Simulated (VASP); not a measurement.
System: Cs2NaYBr6.

Input

```
SYSTEM = Cs2NaYBr6
PREC = Accurate ; ENCUT = 520
EDIFF = 1E-7 ; ISMEAR = -1
SIGMA = 0.1 ; LREAL = .FALSE.
LASPH = .TRUE. ; NELM = 100
ALGO = Fast ; ISIF = 2
LWAVE = .FALSE. ; LCHARG = .TRUE.
GGA = PE ; LELF = .TRUE.
LVHAR = .TRUE. ; NBANDS = 50
```

Launched as:

```sh
cat potpaw_PBE.64/Na_pv/POTCAR potpaw_PBE.64/Br/POTCAR potpaw_PBE.64/Y_sv/POTCAR potpaw_PBE.64/Cs_sv/POTCAR > POTCAR
mpirun -np 1 vasp_std > vasp.out
```

Below, planes, directions and counts refer to the conventional cell (a = 7.92 Å, b = 7.97 Å, c = 8.03 Å, α = 61.05°, β = 89.92°, γ = 60.79°).

Space group P1; a generated structure, not necessarily the stable one; not relaxed (largest force 1.7 eV/Å).

These are results of Kohn-Sham DFT of a periodic cell, PBE, VASP PAW PBE potentials, recommended (VASP), not measurements.

What will maps of the valence pseudo-density and electron localisation function show?

Answer. Na–Br (2.60 Å): ρ at the midpoint is about 0.25 e/Å³; the ELF is about 0.55 at the midpoint (an ionic contact with no shared pair).
Y–Br (2.81 Å): ρ at the midpoint is about 0.29 e/Å³; the ELF is about 0.35 at the midpoint (a closed-shell, largely ionic contact).

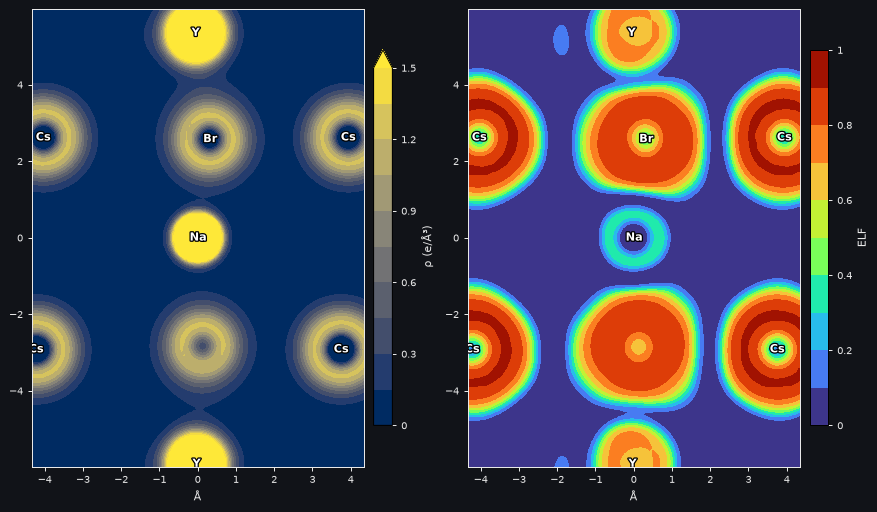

Computed valence pseudo-density and electron localisation function on the (101) plane of the conventional cell, in this order. Atoms just off the plane (Br, 0.3 Å away) can leave unmarked features too.

The density is the valence pseudo-density of a PAW calculation; it isn't the true density close to the nuclei.

Timing: the PBE single point behind this (10 atoms in its input) needed 6.4 min (wall time) on one MPI rank of Intel Xeon Platinum 8488C (Sapphire Rapids). The host was shared with other jobs.
